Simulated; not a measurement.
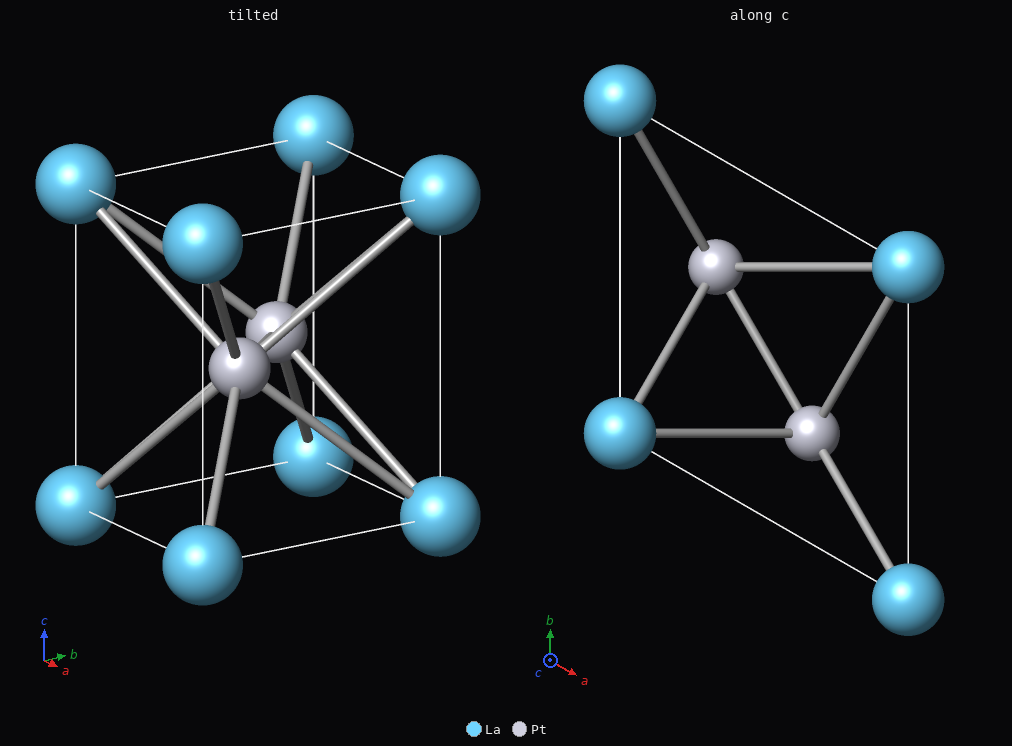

Crystal structure, ball-and-stick style, seen slightly off an axis and along the c axis. One conventional unit cell is framed, with atoms on its boundary repeated. Cell: a = 4.51 Å, b = 4.51 Å, c = 3.97 Å, α = 90.00°, β = 90.00°, γ = 120.00°.

The cell started as a structure type filled with these elements by a generator (whether the compound takes this form wasn't checked). Earlier steps of the study, as a rule a relaxation of our own, may have changed the cell and positions, so they can lie some per cent off the listed ones. The program was used for an electronic-structure calculation on it.

### Caption:

The compound is LaPt2. The symmetry is that of P6/mmm (No. 191), on a primitive hexagonal lattice. This arrangement goes by the name AlB₂ type. The cell comprises 1 formula unit: 1 La, 2 Pt. Each La atom is coordinated by twelve Pt at about 3.3 Å. About every Pt there are six La and three Pt (about 3.3 Å to La, 2.6 Å to Pt). The bonds build a three-dimensional framework.

Computational set-up: unnamed code, DFT PBE, scalar-relativistic, plane waves, PAW, wavefunction cutoff 420 eV, a 12×12×12 k-point grid, Gaussian smearing of 0.1 eV, no spin polarisation.

### Does it come out as a metal, or with a gap?

No gap: in this calculation bands cross the Fermi level.

### State the Bader charges by element.

La +1.67 e; Pt -0.84 e.

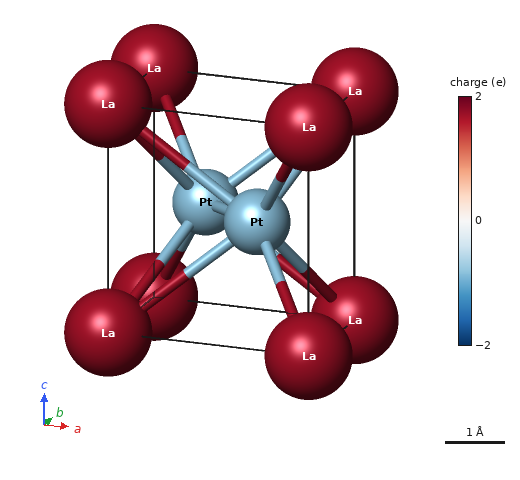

The atoms coloured by those charges. The run's cell of 3 atoms is drawn.

### Do the forces and the stress vanish for this geometry?

Yes. All forces vanish to within 0.01 eV/Å. The pressure is 0.0 GPa, close to zero.

Cost: the PBE single point behind this (3 atoms in its input) needed 54 s of wall time on one thread of Intel Xeon at 2.7 GHz, with a peak memory of 0.6 GiB. Launch command: `dft run input.yaml --threads 1 --pin off --max-ram 2560MiB --backend cpu --events-out ev --progress --plain --runs-dir out`. The host was shared, and the program was a development build.
